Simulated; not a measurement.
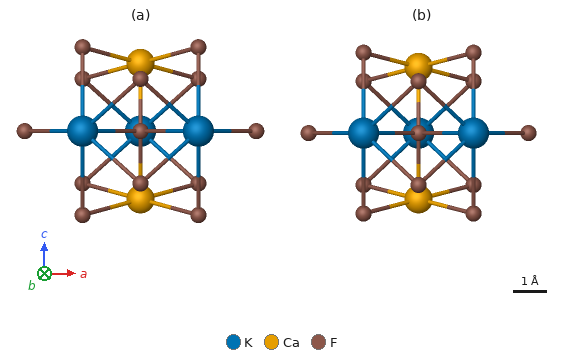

The structure of crystalline KCaF$_{3}$ (built on the NaFeF3-63 type type) before (left) and after (right) a relaxation, at one scale.

Style: ball-and-stick. Shown: the atoms within 4.2 Å of the atom that moves most (axes of the conventional cell (2 times the calculation's cell)), along the b axis. Lengths and directions refer to the drawn axes.

Method: DFT, PBEsol, plane waves, PAW. Settings: plane-wave cutoff 420 eV; k-point mesh 6 × 6 × 4; occupations fermi dirac; smearing width 0.03 eV; no spin polarisation; cell and atoms relaxed; force threshold 0.01 eV/Å; at most 120 steps.

> What changed between the two?

The energy falls by 0.744 eV per cell of the calculation in 6 accepted moves (8 points after the start). Largest force component: 0.92 eV/Å at the start, 0.00076 eV/Å at the end. Pressure: −6.15 GPa at the start and −0.02 GPa at the end. At 2 points the geometry stayed and the basis and grid were re-selected for the new cell (energy shift of 24.8 meV per cell of the calculation at most each time). The largest moves relative to the cell, 0.15 Å, are those of F atoms. Largest moves by element: F 0.15 Å, K 0.09 Å. Ca stays in place. The drawn cell changes as follows: a 3.607 → 3.424 Å (−5.1 %), b 11.765 → 11.428 Å (−2.9 %), c 8.485 → 8.240 Å (−2.9 %); the volume changes by −10.5 %. Among the contacts that change: Ca–Ca 3.607 → 3.424 Å, K–K 3.607 → 3.424 Å, Ca–F 2.427 → 2.268 Å, Ca–F 2.349 → 2.219 Å. Among the angles between lasting bonds that change: Ca–F–Ca 129.1° → 136.3°, K–F–K 85.5° → 82.2°, K–F–Ca 108.4° → 106.3°. The space group stays Cmcm (No. 63). Cost: 34 s on 4 threads of Arm Neoverse V2 (shared host), peak memory 0.71 GiB.
